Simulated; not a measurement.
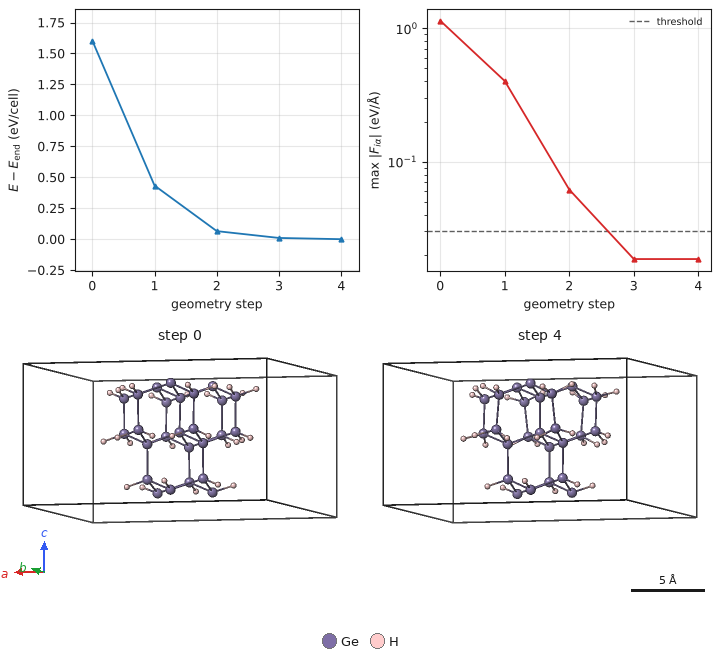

First and last geometry of a relaxation of a wire of composition Ge26H30, with the history of the run. A ball-and-stick model of the cell of the calculation, with the vacuum cut short (origin shifted), seen from a free direction.

All numbers below come from an electronic-structure code, DFT, PBEsol, PAW, plane waves. (plane-wave cutoff 420 eV; k-point mesh 1 × 1 × 3; no spin polarisation; atoms relaxed in a fixed cell; force threshold 0.03 eV/Å; at most 80 steps)

Did the run converge, and what did it change?

Answer. It converged. After 4 geometry steps the energy has fallen by 1.605 eV per cell of the calculation. The largest force component goes from 1.1 to 0.019 eV/Å. The atom that moves furthest relative to the structure's centre is an H atom (0.42 Å). By element the largest moves are H 0.42 Å, Ge 0.19 Å. The cell doesn't change. Some distances before and after: Ge–H 1.640 → 1.546 Å, Ge–Ge 2.535 → 2.446 Å, Ge–H 1.622 → 1.542 Å, Ge–Ge 2.502 → 2.430 Å. Among the angles between lasting bonds that change: Ge–Ge–Ge 110.6° → 102.6°, Ge–Ge–Ge 110.2° → 102.9°, Ge–Ge–Ge 108.7° → 102.8°. Cost: 8.3 s on 1 × NVIDIA GB200 with 8 threads of Arm Neoverse-V2, peak memory 2.5 GiB.

```csv
step,"E − E(0), meV/atom","largest force component, eV/Å"
0,0.00,1.1415
1,-20.92,0.4027
2,-27.49,0.0617
3,-28.48,0.0186
4,-28.65,0.0186
```
